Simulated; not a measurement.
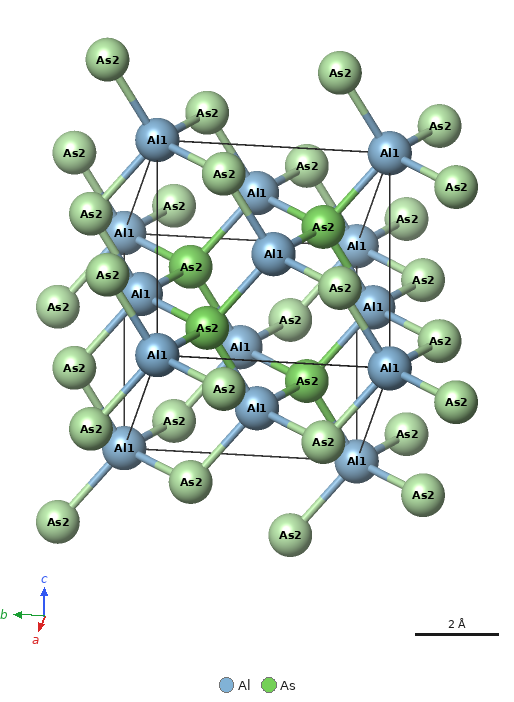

**Figure 1.** The structure (ball-and-stick view of the cell 4 times as large as that of the calculation, set on its symmetry axes, seen at an oblique angle; neighbours outside the cell are drawn fainter; atoms are numbered from 1 in the order of the input). Near neighbours in the crystal (not all of them lie inside the picture): Al has 4 As at 2.46 Å; As has 4 Al at 2.46 Å.

Run report: AlAs, single-point calculation

AlAs (F-43m, 2 atoms in the cell), set up with DFT, PBEsol, plane waves, PAW.

The structure was built on a prototype by a generator. The geometry comes from this level: r2SCAN.

### Input file
```yaml
crystal:
  lattice:
    - [0.0, 2.8389246378, 2.8389246378]
    - [2.8389246378, 0.0, 2.8389246378]
    - [2.8389246378, 2.8389246378, 0.0]
  atoms:
    - { symbol: Al, position: [0.0, 0.0, 0.0] }
    - { symbol: As, position: [0.25, 0.25, 0.25] }
kpoints:
  mp_grid: { grid: [6, 6, 6] }
hamiltonian:
  xc: pbesol
scf:
  occupations: { method: fixed }
  n_extra_bands: 4
  max_iter: 77
output:
  forces: true
  stress: true
  eigenvalues: true
total_charge: -0.05
```

Command:
```bash
dft run input.yaml --threads 4 --pin off --max-ram 3686MiB --backend cpu --events-out ev --progress --plain --runs-dir out
```

### What the program printed
```
Error: inconsistent input (total_charge, scf.occupations.method): -0.05 gives a fractional electron count (18.050) which fixed/explicit occupations and the σ = 0 step fill (a smearing width below the step floor) cannot realise — use a smearing method with a finite width, such as fermi_dirac, or give a charge that leaves a whole count
```

### What the run reported

- outcome: refused by the program
- space group (tolerance 0.01 Å): F-43m (216)
- hardware: 4 threads of Arm Neoverse V1, 24 GiB of memory available, shared host

Some settings of this run were drawn to be unusual or wrong. The program refused the input: “inconsistent input (total_charge, scf.occupations.method): -0.05 gives a fractional electron count (18.050) which fixed/explicit occupations and the σ = 0 step fill (a smearing width below the step floor) cannot realise — use a smearing method with a finite width, such as fermi_dirac, or give a charge that leaves a whole count”

Cost: the run behind this (2 atoms in its input) lasted 0.08 s of wall time on 4 threads of Arm Neoverse V1. The machine was shared, and the program was a development build.
